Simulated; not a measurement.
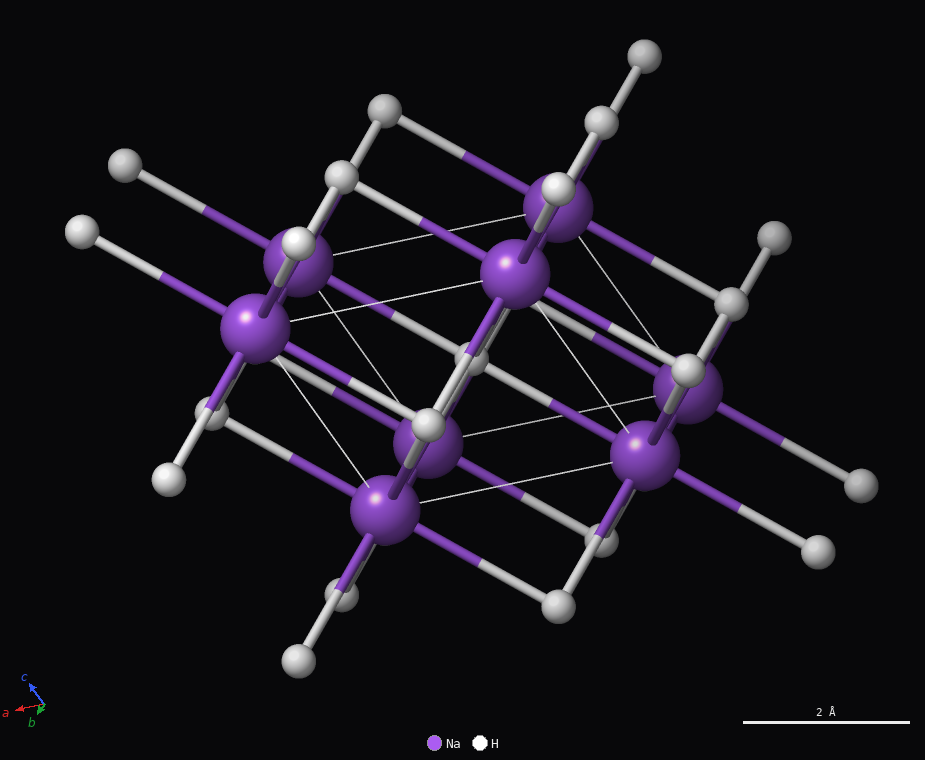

View from a general direction, drawn as a ball-and-stick model. The lines enclose the simulation cell; boundary atoms appear with their images. Some neighbours outside the box are added.

The calculation's input:
```yaml
crystal:
  lattice:
    - [0.0, 2.3975122917, 2.3975122917]
    - [2.3975122917, 0.0, 2.3975122917]
    - [2.3975122917, 2.3975122917, 0.0]
  atoms:
    - { symbol: Na, position: [0.0, 0.0, 0.0] }
    - { symbol: H, position: [0.5, 0.5, 0.5] }
kpoints:
  mp_grid: { grid: [4, 4, 4] }
hamiltonian:
  xc: hse06
scf:
  occupations: { method: fixed }
  n_extra_bands: 4
output:
  forces: true
  stress: true
  eigenvalues: true
  write_density: true
  write_potential: true
  elf: true
  volumetric_format: npy
```
Run as:
```sh
dft run input.yaml --threads 4 --pin off --max-ram 3686MiB --backend cpu --events-out ev --progress --plain --runs-dir out
```

Level of theory and settings: DFT, HSE06, plane waves, PAW, a cutoff energy of 420 eV, a 4×4×4 grid in reciprocal space, no spin polarisation.

Q: Predict the gap.

A: An insulator at this level, with a gap of 4.85 eV, indirect; the smallest direct gap is 5.81 eV.

Q: Give the pressure and its sign.

A: The computed pressure is 0.2 GPa (compressed: it would expand).

Its origin is a structure type filled with these elements by a generator (whether the compound takes this form wasn't checked). Earlier steps of the study may have refined or changed the cell and positions. It was run through an electronic-structure code as a DFT input.

The HSE06 single point behind this (2 atoms in its input) took 1.1 s (wall time) on 4 threads of Intel Xeon 6975P-C (Granite Rapids), with a peak memory of 0.43 GiB. The host was shared with other jobs. The program was a development build.
